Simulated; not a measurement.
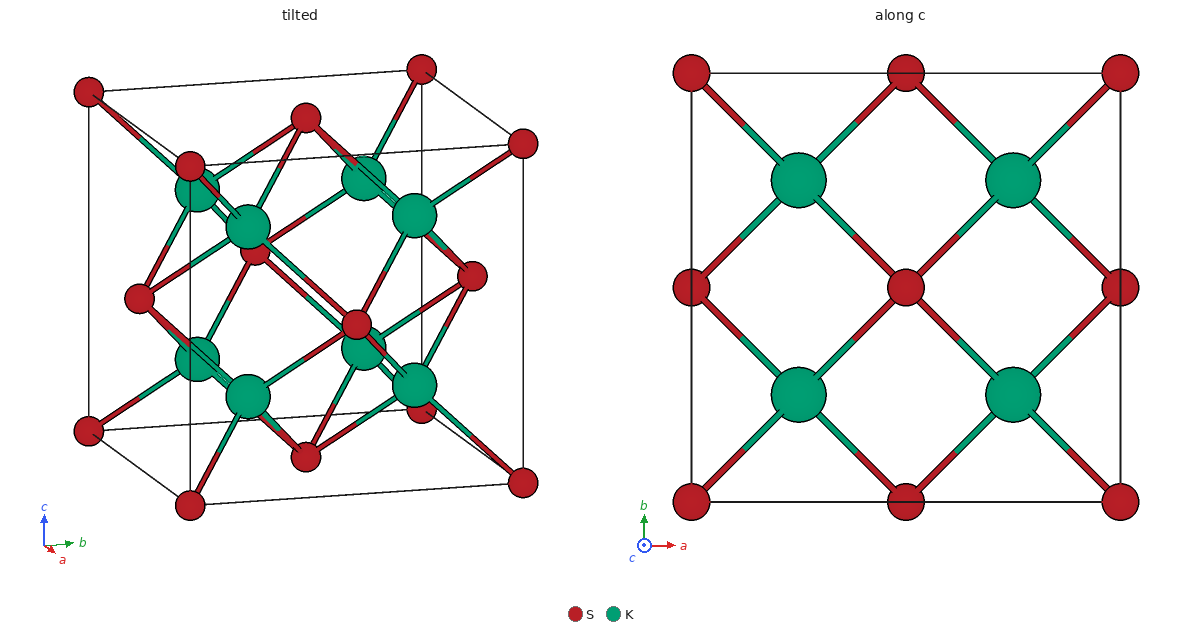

Drawn in the ball-and-stick manner and seen slightly off an axis and along the c axis. Atoms at the boundary of the conventional unit cell (the box) are drawn once for each face, edge or corner they touch.

K₂S, antifluorite, space group Fm-3m (No. 225), a = 7.406 Å, b = 7.406 Å, c = 7.406 Å, α = 90.00°, β = 90.00°, γ = 90.00°. The cell started as a structure type filled with these elements by a generator (whether the compound takes this form wasn't checked). Earlier steps of the study may have refined or changed the cell and positions. A calculation with the program used it as input.

This one geometry was computed with an electronic-structure code (DFT, plane waves, PAW) at four levels of theory: r2SCAN, PBE0, HSE06 and PBE. It was relaxed beforehand with r2SCAN.

> How does the band gap change with the level of theory?

PBE: a gap of 2.38 eV, indirect; r2SCAN: a gap of 2.75 eV, indirect; HSE06: a gap of 3.31 eV, indirect; PBE0: a gap of 4.01 eV, indirect.

> Collect the results in a table.

| level | cutoff (eV) | k-mesh of the run's cell | gap (eV) | pressure (GPa) |
| --- | --- | --- | --- | --- |
| r2SCAN | 500 | 6×6×6 | 2.75 | 0.0 |
| PBE0 | 420 | 4×4×4 | 4.01 | 0.1 |
| HSE06 | 420 | 4×4×4 | 3.31 | 0.1 |
| PBE | 420 | 6×6×6 | 2.38 | 0.4 |

Gaps are taken on the k-mesh, the band path or extra points of each run.

Wall times with 3 atoms in the input: PBE band structure, 1.6 s; r2SCAN single point, 2.4 s; HSE06 single point, 28 s; PBE0 single point, 30 s. They ran on 2 threads (processor not recorded). The times give a sense of scale, and aren't a controlled comparison. The program was a development build.
